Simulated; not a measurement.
# I: geometry relaxation (part 2 of 2)

I (Cmce, 4 atoms in the cell); DFT PBE, scalar-relativistic, plane waves, PAW, no spin polarisation; cutoff 420 eV, 12×12×6 k-mesh, Gaussian smearing of 0.05 eV.

Geometry of the input (Å; fractional positions):
```
3.5595  -2.3300  0.0000
3.5595  2.3300  0.0000
0.0000  0.0000  9.7956
I  0.8451  0.1549  0.1175
I  0.1549  0.8451  0.8825
I  0.3452  0.6549  0.3825
I  0.6549  0.3452  0.6175
```

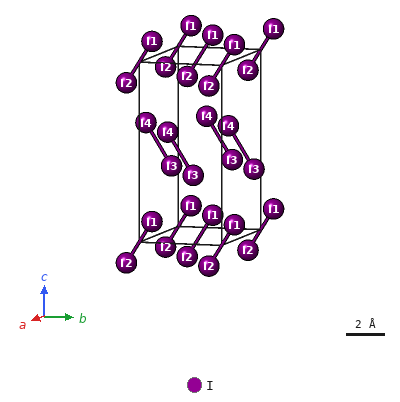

The starting structure (ball-and-stick view of the cell 2 times as large as that of the calculation, set on its symmetry axes, seen slightly off an axis; atoms are numbered from 1 in the order of the input).

## Log, continued
```
relax step   9: F+E_penalty+E_count = -30051.62321160 eV  Δ(F+E_penalty+E_count) = -5.169e-3 eV  max|allowed force component| = 6.920e-3 eV/Å  Δτ_max = 0.0036 Å  P = +0.078 GPa  Ω = 188.632 Å³  energy of the carried Pulay correction = -2.685e-4 eV  (5 SCF iters, dr2 threshold 2.44e-7 eV, accepted)
Crystal: 4 atoms, lattice volume = 196.851 Å³
Basis set: ecut = 420 eV, 3877 PW (Γ), exchange–correlation on 64×64×144 points (8 copies of the dense FFT grid, shifted against one another)
iter 1 solved again at ethr=3.99e-6 eV; its pass at ethr=3.10e-3 eV (dr2=2.71e-3 eV) is discarded
SCF iter   1: F=—  HF=-30051.630387 eV  |F-HF|=—  |Δ(HF+E_count)|=         —  Δρ=1.30e-3  dr2=3.39e-3  ethr=3.99e-6  ⟨swp⟩=3.2  Hψ=45680  notcnv=0
preconditioner: auto → Resta (q_TF=auto, 2.285 Å⁻¹)  ε∞=3.0  [insulator: Δε(μ)=0.987 eV  Ē_g=9.974 eV  σ=0.050 eV  W_gap=1.00  n_scr=36 (ndim 8)  ℏωp=14.0 eV  f_vac=0.224  D(μ)=0.00/eV (n_scr^D=0)  ε∞_Penn≈3.0]
SCF iter   2: F=—  HF=-30051.629832 eV  |F-HF|=—  |Δ(HF+E_count)|=   5.55e-4  Δρ=6.88e-4  dr2=1.02e-3  ethr=3.99e-6  ⟨swp⟩=2.1  Hψ=9468  notcnv=0
SCF iter   3: F=—  HF=-30051.629692 eV  |F-HF|=—  |Δ(HF+E_count)|=   1.40e-4  Δρ=1.09e-4  dr2=3.42e-5  ethr=1.51e-6  ⟨swp⟩=2.0  Hψ=9413  notcnv=0
SCF iter   4: F=—  HF=-30051.629764 eV  |F-HF|=—  |Δ(HF+E_count)|=   7.26e-5  Δρ=3.85e-5  dr2=4.64e-6  ethr=5.03e-8  ⟨swp⟩=2.0  Hψ=12900  notcnv=0
SCF iter   5: F=—  HF=-30051.629768 eV  |F-HF|=—  |Δ(HF+E_count)|=   3.35e-6  Δρ=1.11e-5  dr2=2.87e-7  ethr=6.83e-9  ⟨swp⟩=2.0  Hψ=9250  notcnv=0
SCF iter   6: F=-30051.629768 eV  HF=-30051.629768 eV  |F-HF|=4.54e-8  |Δ(HF+E_count)|=   2.56e-7  Δρ=3.57e-6  dr2=2.75e-8  ethr=1.92e-10  ⟨swp⟩=8.4  Hψ=31218  notcnv=0
SCF 10 converged in 6 iterations: F = -30051.629768 eV  dr2 = 2.75e-8
relax step  10: F+E_penalty+E_count = -30051.62976791 eV  Δ(F+E_penalty+E_count) = -6.556e-3 eV  max|allowed force component| = 1.989e-2 eV/Å  Δτ_max = 0.0183 Å  P = +0.063 GPa  Ω = 196.851 Å³  energy of the carried Pulay correction = -1.015e-3 eV  (6 SCF iters, dr2 threshold 1.31e-7 eV, accepted)
Crystal: 4 atoms, lattice volume = 199.242 Å³
Basis set: ecut = 420 eV, 3937 PW (Γ), exchange–correlation on 64×64×144 points (8 copies of the dense FFT grid, shifted against one another)
iter 1 solved again at ethr=6.92e-7 eV; its pass at ethr=3.10e-3 eV (dr2=4.71e-4 eV) is discarded
SCF iter   1: F=—  HF=-30051.631139 eV  |F-HF|=—  |Δ(HF+E_count)|=         —  Δρ=5.77e-4  dr2=5.35e-4  ethr=6.92e-7  ⟨swp⟩=2.8  Hψ=44612  notcnv=0
preconditioner: auto → Resta (q_TF=auto, 2.281 Å⁻¹)  ε∞=3.0  [insulator: Δε(μ)=1.030 eV  Ē_g=9.957 eV  σ=0.050 eV  W_gap=1.00  n_scr=36 (ndim 8)  ℏωp=13.9 eV  f_vac=0.233  D(μ)=0.00/eV (n_scr^D=0)  ε∞_Penn≈3.0]
SCF iter   2: F=—  HF=-30051.631044 eV  |F-HF|=—  |Δ(HF+E_count)|=   9.44e-5  Δρ=2.98e-4  dr2=1.48e-4  ethr=6.92e-7  ⟨swp⟩=2.0  Hψ=12430  notcnv=0
SCF iter   3: F=—  HF=-30051.631029 eV  |F-HF|=—  |Δ(HF+E_count)|=   1.52e-5  Δρ=3.86e-5  dr2=3.78e-6  ethr=2.17e-7  ⟨swp⟩=2.0  Hψ=8802  notcnv=0
SCF iter   4: F=—  HF=-30051.631098 eV  |F-HF|=—  |Δ(HF+E_count)|=   6.86e-5  Δρ=1.31e-5  dr2=4.09e-7  ethr=5.55e-9  ⟨swp⟩=3.0  Hψ=13011  notcnv=0
SCF iter   5: F=—  HF=-30051.631098 eV  |F-HF|=—  |Δ(HF+E_count)|=   3.14e-7  Δρ=3.30e-6  dr2=2.58e-8  ethr=6.01e-10  ⟨swp⟩=3.0  Hψ=12900  notcnv=0
SCF iter   6: F=-30051.631098 eV  HF=-30051.631098 eV  |F-HF|=3.71e-10  |Δ(HF+E_count)|=   2.36e-8  Δρ=1.20e-6  dr2=3.69e-9  ethr=3.64e-11  ⟨swp⟩=6.8  Hψ=28366  notcnv=0
SCF 11 converged in 6 iterations: F = -30051.631098 eV  dr2 = 3.69e-9
relax step  11: F+E_penalty+E_count = -30051.63109806 eV  Δ(F+E_penalty+E_count) = -1.330e-3 eV  max|allowed force component| = 1.702e-2 eV/Å  Δτ_max = 0.0113 Å  P = +0.043 GPa  Ω = 199.242 Å³  energy of the carried Pulay correction = -1.235e-3 eV  (6 SCF iters, dr2 threshold 2.47e-8 eV, accepted)
Crystal: 4 atoms, lattice volume = 202.359 Å³
Basis set: ecut = 420 eV, 3981 PW (Γ), exchange–correlation on 64×64×144 points (8 copies of the dense FFT grid, shifted against one another)
iter 1 solved again at ethr=4.96e-7 eV; its pass at ethr=3.10e-3 eV (dr2=3.37e-4 eV) is discarded
SCF iter   1: F=—  HF=-30051.631441 eV  |F-HF|=—  |Δ(HF+E_count)|=         —  Δρ=4.15e-4  dr2=3.72e-4  ethr=4.96e-7  ⟨swp⟩=2.8  Hψ=46948  notcnv=0
preconditioner: auto → Resta (q_TF=auto, 2.275 Å⁻¹)  ε∞=2.9  [insulator: Δε(μ)=1.018 eV  Ē_g=9.941 eV  σ=0.050 eV  W_gap=1.00  n_scr=36 (ndim 8)  ℏωp=13.8 eV  f_vac=0.245  D(μ)=0.00/eV (n_scr^D=0)  ε∞_Penn≈2.9]
SCF iter   2: F=—  HF=-30051.631386 eV  |F-HF|=—  |Δ(HF+E_count)|=   5.47e-5  Δρ=2.14e-4  dr2=1.11e-4  ethr=4.96e-7  ⟨swp⟩=2.1  Hψ=9477  notcnv=0
SCF iter   3: F=—  HF=-30051.631375 eV  |F-HF|=—  |Δ(HF+E_count)|=   1.08e-5  Δρ=3.51e-5  dr2=4.39e-6  ethr=1.63e-7  ⟨swp⟩=2.0  Hψ=9460  notcnv=0
SCF iter   4: F=—  HF=-30051.631442 eV  |F-HF|=—  |Δ(HF+E_count)|=   6.64e-5  Δρ=1.29e-5  dr2=5.02e-7  ethr=6.46e-9  ⟨swp⟩=2.9  Hψ=12896  notcnv=0
SCF iter   5: F=—  HF=-30051.631442 eV  |F-HF|=—  |Δ(HF+E_count)|=   3.99e-7  Δρ=3.83e-6  dr2=3.28e-8  ethr=7.38e-10  ⟨swp⟩=3.0  Hψ=12900  notcnv=0
SCF iter   6: F=-30051.631442 eV  HF=-30051.631442 eV  |F-HF|=5.54e-9  |Δ(HF+E_count)|=   2.58e-8  Δρ=9.90e-7  dr2=2.44e-9  ethr=2.66e-11  ⟨swp⟩=7.9  Hψ=33217  notcnv=0
SCF 12 converged in 6 iterations: F = -30051.631442 eV  dr2 = 2.44e-9
relax step  12: F+E_penalty+E_count = -30051.63144221 eV  Δ(F+E_penalty+E_count) = -3.442e-4 eV  max|allowed force component| = 2.083e-3 eV/Å  Δτ_max = 0.0023 Å  P = -0.006 GPa  Ω = 202.359 Å³  energy of the carried Pulay correction = -1.536e-3 eV  (6 SCF iters, dr2 threshold 1.81e-8 eV, accepted)
Basis set: ecut = 420 eV, 3981 PW (Γ), exchange–correlation on 72×72×144 points (8 copies of the dense FFT grid, shifted against one another)
iter 1 solved again at ethr=6.14e-7 eV; its pass at ethr=3.10e-3 eV (dr2=4.18e-4 eV) is discarded
SCF iter   1: F=—  HF=-30051.560450 eV  |F-HF|=—  |Δ(HF+E_count)|=         —  Δρ=1.17e-3  dr2=1.04e-4  ethr=6.14e-7  ⟨swp⟩=3.3  Hψ=51330  notcnv=0
preconditioner: auto → Resta (q_TF=auto, 2.275 Å⁻¹)  ε∞=2.9  [insulator: Δε(μ)=1.020 eV  Ē_g=9.914 eV  σ=0.050 eV  W_gap=1.00  n_scr=36 (ndim 8)  ℏωp=13.8 eV  f_vac=0.246  D(μ)=0.00/eV (n_scr^D=0)  ε∞_Penn≈2.9]
SCF iter   2: F=—  HF=-30051.605187 eV  |F-HF|=—  |Δ(HF+E_count)|=   4.47e-2  Δρ=5.88e-4  dr2=1.98e-5  ethr=1.53e-7  ⟨swp⟩=3.0  Hψ=11774  notcnv=0  defer=1
SCF iter   3: F=—  HF=-30051.627989 eV  |F-HF|=—  |Δ(HF+E_count)|=   2.28e-2  Δρ=2.43e-4  dr2=4.72e-6  ethr=2.92e-8  ⟨swp⟩=2.2  Hψ=10640  notcnv=0
SCF iter   4: F=—  HF=-30051.633224 eV  |F-HF|=—  |Δ(HF+E_count)|=   5.24e-3  Δρ=1.35e-5  dr2=3.70e-7  ethr=6.94e-9  ⟨swp⟩=2.0  Hψ=9460  notcnv=0
SCF iter   5: F=—  HF=-30051.633234 eV  |F-HF|=—  |Δ(HF+E_count)|=   9.96e-6  Δρ=4.81e-6  dr2=1.18e-7  ethr=5.44e-10  ⟨swp⟩=2.0  Hψ=9460  notcnv=0
SCF iter   6: F=—  HF=-30051.633235 eV  |F-HF|=—  |Δ(HF+E_count)|=   2.67e-7  Δρ=2.83e-6  dr2=4.76e-8  ethr=1.74e-10  ⟨swp⟩=2.0  Hψ=8659  notcnv=0
SCF iter   7: F=—  HF=-30051.633235 eV  |F-HF|=—  |Δ(HF+E_count)|=   7.16e-8  Δρ=1.20e-6  dr2=7.53e-9  ethr=7.00e-11  ⟨swp⟩=2.0  Hψ=8784  notcnv=0
SCF iter   8: F=—  HF=-30051.633235 eV  |F-HF|=—  |Δ(HF+E_count)|=   5.98e-9  Δρ=4.63e-7  dr2=1.25e-9  ethr=1.11e-11  ⟨swp⟩=2.0  Hψ=8790  notcnv=0
SCF iter   9: F=-30051.633235 eV  HF=-30051.633235 eV  |F-HF|=1.46e-11  |Δ(HF+E_count)|=   1.08e-9  Δρ=3.39e-8  dr2=1.52e-12  ethr=1.00e-12  ⟨swp⟩=8.0  Hψ=39640  notcnv=0
SCF 13 converged in 9 iterations: F = -30051.633235 eV  dr2 = 1.52e-12
relax step  13: F+E_penalty+E_count = -30051.63323474 eV  Δ(F+E_penalty+E_count) = -1.793e-3 eV  max|allowed force component| = 2.100e-3 eV/Å  Δτ_max = 0.0000 Å  P = +0.001 GPa  Ω = 202.359 Å³  stress off target by 2.82e-2 GPa  SCF on the basis re-selected at this cell (its energy is not comparable with the rows above)  (9 SCF iters)
```

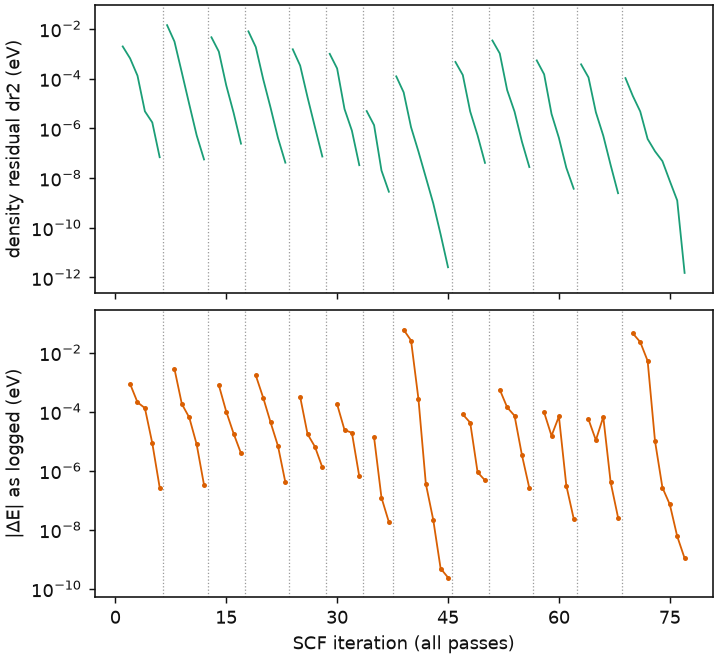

Convergence of the self-consistent field: density residual dr2 and size of the energy change against the SCF iteration. The dotted lines part the SCF passes of the relaxation: geometry steps, rejected trials and re-solves on a re-selected basis. The 13 passes take 4 to 9 iterations each, 77 in all.

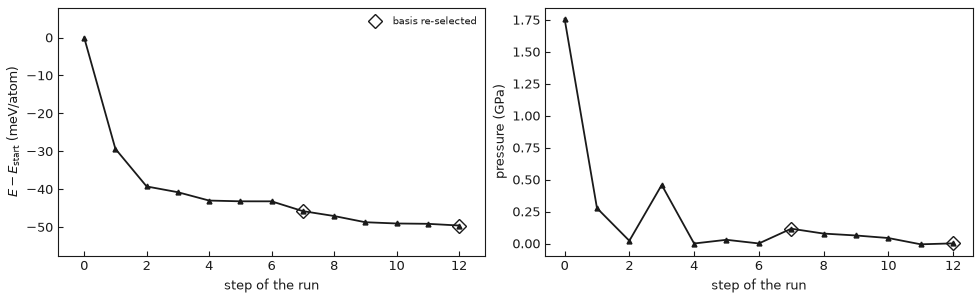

Progress of the relaxation, step by step (the first geometry is step 0 here and step 1 in the log).

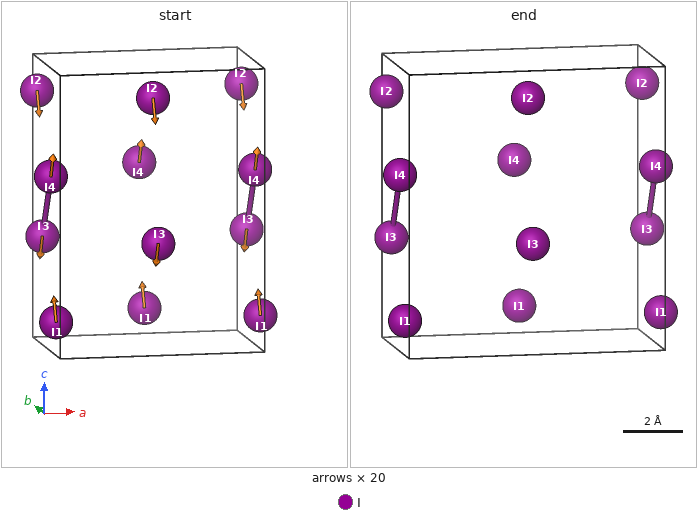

Before (left) and after (right) the relaxation, at one scale (ball-and-stick view of the cell 2 times as large as that of the calculation, set on its symmetry axes, seen slightly off an axis). The orange arrows give the displacements (without the part carried along by the change of the cell), magnified 20 times. The energy falls by 49.1 meV per atom in 10 geometry steps. The largest force component goes from 0.51 to 0.0021 eV/Å. Pressure: 1.76 GPa at the start and 0.00 GPa at the end. The largest moves relative to the cell, 0.049 Å, are those of I1, I2, I3 and I4. The drawn cell changes as follows: a 7.119 → 8.915 Å (+25.2 %), b 4.660 → 4.623 Å (−0.8 %), c 9.796 → 9.820 Å (+0.2 %); the volume changes by +24.5 %. Among the contacts that change: I1–I2 2.717 → 2.813 Å. The space group stays Cmce (No. 64). The energy change given includes the shifts at the re-selections in mid-walk, which come without any move. A last SCF at the same geometry on a re-selected plane-wave basis shifts the energy by −0.4 meV per atom. (Atoms are counted from 1 in the order of the input.)

```
basis re-selected at this cell: Δ(F+E_penalty+E_count) = -1.793e-3 eV, ΔP = +0.007 GPa vs the last step (what re-selecting the basis moved, of the pressure what is left beyond the Pulay correction that the steps carried, after the strain that the cell walked since its last selection, with what the two solves' SCF thresholds leave and, on support functions, any second-order correction that the steps lacked; it is no measure of the basis error at this ecutwfc). The dense FFT grid was sized anew with the basis: this SCF ran on 36×36×72 points, the steps before it on 32×32×72, so part of this shift can come from that change (see relax.cell in the input reference). This SCF's stress stands 2.82e-2 GPa from its target on what of the cell is left free (relax.cell.stress_tol is 4.00e-2 GPa) and its largest allowed force component is 2.10e-3 eV/Å (relax.f_tol is 1.00e-2 eV/Å): within both
SCF converged after 9 iterations
Free energy (F): -30051.633235 eV
Harris-Foulkes:  -30051.633235 eV  (|F-HF|=1.46e-11)
Internal energy: -30051.633235 eV  (E = F + TS)
E sigma→0 (E₀):  -30051.633235 eV
Fermi energy:    3.625961 eV
--- Per-component energies (eV) ---
  E_band       = -1706.295162
  E_kinetic    = 752.071563
  E_local      = -9158.662036  (includes V_loc(G=0)·N_el)
  E_nonlocal   = -367.981519
  E_hartree    = 4617.133810
  E_xc         = -510.280123
  E_vxc        = -511.319240  (∫ρ·V_xc dr)
  E_paw        = -19258.399159  (= ΣΔE_a)
  E_vpaw       = -1654.671540  (= ΣTr[D̂ρ^β])
  E_aug_tail   = -0.000025  (compensation charges beyond the density's cutoff)
  E_ewald      = -6125.515746
  E_smearing   = -0.000000  (= −TS)
  E_closure    = 0.000000  (closes the sum)
  Σ components = -30051.633235   (vs F -30051.633235, Δ=0.00e0)
--- Forces (eV/Å), atoms counted from 1 ---
  atom   1  I     -0.00000000    -0.00012765     0.00209993
  atom   2  I      0.00000000     0.00012765    -0.00209993
  atom   3  I     -0.00000000    -0.00012765    -0.00209993
  atom   4  I      0.00000000     0.00012765     0.00209993
  max |Σ_I F_I| component: 4.34e-19 eV/Å
--- Stress (GPa, compression-positive) ---
        0.028208       0.000000       0.000000
        0.000000      -0.011074       0.000000
        0.000000       0.000000      -0.013482
  P = ⅓ Tr σ = 0.0012 GPa (0.012 kbar)
--- Band table (eV; the first three rows and the last of 172) ---
  k-point 0: bands = ["-41.7237", "-41.7179", "-41.6564", "-41.6507", "-41.6360", "-41.6314", "-41.6178", "-41.6136", "-41.5555", "-41.5548", "-41.5374", "-41.5367", "-41.2992", "-41.2987", "-41.2978", "-41.2973", "-41.2953", "-41.2939", "-41.2924", "-41.2908", "-10.1053", "-9.4589", "-8.5799", "-7.4592", "-1.1600", "0.1057", "1.2001", "1.2765", "1.5747", "1.7818", "1.8145", "2.3666", "2.5254", "3.1164", "4.1951", "4.9647", "7.7774", "8.3583", "8.6248", "9.4859", "10.6306"]
  k-point 1: bands = ["-41.7234", "-41.7183", "-41.6560", "-41.6510", "-41.6358", "-41.6318", "-41.6174", "-41.6138", "-41.5554", "-41.5548", "-41.5374", "-41.5367", "-41.2991", "-41.2987", "-41.2977", "-41.2973", "-41.2952", "-41.2941", "-41.2922", "-41.2909", "-10.0779", "-9.5402", "-8.4704", "-7.5226", "-1.0867", "-0.0092", "1.2246", "1.3070", "1.5983", "1.7054", "1.8665", "2.4541", "2.4895", "3.0805", "4.1956", "4.8650", "7.8433", "8.4679", "8.5945", "9.4871", "10.8292"]
  k-point 2: bands = ["-41.7224", "-41.7195", "-41.6549", "-41.6520", "-41.6351", "-41.6328", "-41.6165", "-41.6145", "-41.5553", "-41.5549", "-41.5372", "-41.5369", "-41.2991", "-41.2988", "-41.2976", "-41.2974", "-41.2950", "-41.2944", "-41.2918", "-41.2911", "-9.9973", "-9.7052", "-8.2260", "-7.6981", "-0.8842", "-0.2796", "1.2965", "1.3889", "1.5563", "1.5774", "2.0330", "2.3868", "2.6337", "2.9776", "4.2397", "4.6305", "8.0110", "8.4501", "8.7734", "9.4747", "10.8602"]
  k-point 171: bands = ["-41.7210", "-41.7210", "-41.6534", "-41.6534", "-41.6340", "-41.6340", "-41.6154", "-41.6154", "-41.5551", "-41.5551", "-41.5370", "-41.5370", "-41.2989", "-41.2989", "-41.2975", "-41.2975", "-41.2947", "-41.2947", "-41.2914", "-41.2914", "-9.8046", "-9.8046", "-7.9148", "-7.9148", "-0.5834", "-0.5834", "0.4999", "0.4999", "1.4316", "1.4316", "2.1594", "2.1594", "2.4150", "2.4150", "4.3631", "4.3631", "9.2696", "9.2696", "10.2304", "10.2304", "10.8167"]
--- Relaxed structure (11 steps of the walk, 11 accepted, 2 SCFs on fresh bases) ---
  F+E_penalty+E_count = -30051.63323474 eV   max|allowed force component| = 2.100e-3 eV/Å   (the final SCF, on the basis selected at the relaxed cell)
  cell:  # Å, volume = 202.3588 Å³
    - [4.457437648319586, -2.3115116661886788, 9.272985675817842e-33]
    - [4.457437648319586, 2.3115116661886788, 1.0670982883177157e-32]
    - [2.744226603182041e-32, 2.9386993545886424e-33, 9.819983817373314]
  atoms:
    - { symbol: I, position: [0.8405214117313755, 0.15947858826862443, 0.12195019795215323] }
    - { symbol: I, position: [0.15947858826862443, 0.8405214117313755, 0.8780498020478469] }
    - { symbol: I, position: [0.3405214117313756, 0.6594785882686246, 0.37804980204784683] }
    - { symbol: I, position: [0.6594785882686246, 0.3405214117313756, 0.6219501979521534] }
```

## Summary

| quantity | value |
| --- | --- |
| outcome | converged |
| space group (tolerance 0.01 Å) | Cmce (64) |
| electrons treated | 68 |
| free energy | −30051.6332 eV |
| Fermi energy | 3.626 eV |
| gap on the k-point mesh | 1.02 eV |
| pressure | 0.00 GPa |
| final volume | 202.36 Å³ |
| largest force (length of the vector) at the end | 0.002 eV/Å |
| final cell | a = 5.021 Å, b = 5.021 Å, c = 9.820 Å, α = 90.00°, β = 90.00°, γ = 54.82° |
| wall time | 51 s (CPU time 6.5 min) |
| peak memory | 1.4 GiB |
